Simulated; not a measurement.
Structure (in its standard cell), the end point of a relaxation with DFT, LDA (PW92), plane waves (420 eV) with PAW, scalar-relativistic; the starting structure was generated, so it need not be a known form of this composition:

```xyz
8
Lattice="5.7118 0.0000 0.0000 0.0000 5.7118 0.0000 0.0000 0.0000 5.7118" Properties=species:S:1:pos:R:3 pbc="T T T"
Sc    0.0000    0.0000    0.0000
Sc    2.8559    2.8559    2.8559
Sc    1.4279    0.0000    2.8559
Sc    4.2838    0.0000    2.8559
Sc    2.8559    1.4279    0.0000
Sc    2.8559    4.2838    0.0000
Sc    0.0000    2.8559    1.4279
Sc    0.0000    2.8559    4.2838
```

What does the kinematic electron diffraction pattern along [111] look like at 100 kV (B = 0.5 Å²)?

Answer. The spots form a hexagonal net with both shortest vectors at d = 4.04 Å, 60.0° apart. They are -1 0 1 (itself too weak to see) and 0 -1 1 (itself too weak to see). The pattern has symmetry 6mm. Reflections such as 0 1 -1, 1 -1 0, 1 0 -1 are allowed by the space group alone, but for these atoms absent or too weak to see.

Strongest reflections with d > 1.24 Å, one of each family (|F|² from tabulated Gaussian fits of the electron scattering factors, times a small damping for the curvature of the Ewald sphere):

```tsv
hkl	d (Å)	I (strongest = 100)
2 -1 -1	2.332	100
3 -1 -2	1.527	37
```

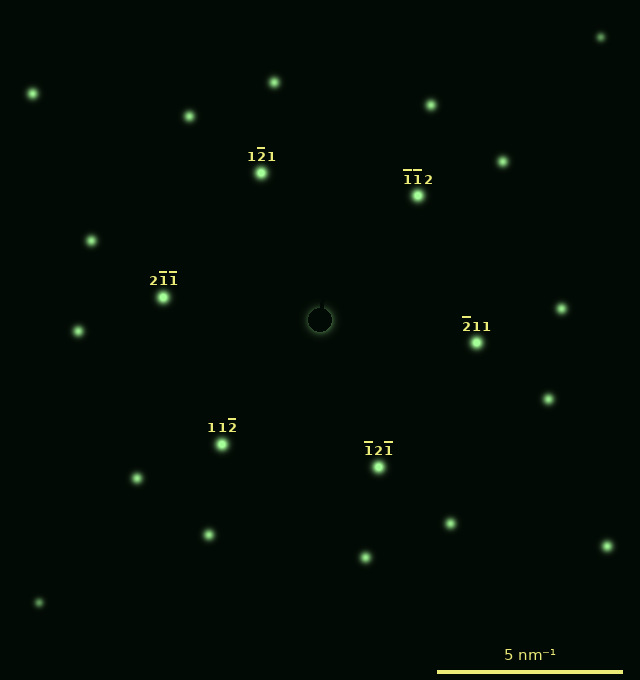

Calculated pattern, seen from the source side with [111] pointing towards the source.

Run time: the run behind this (8 atoms in its input) took 25 s of wall time on 2 threads (processor not recorded). The program was a development build.
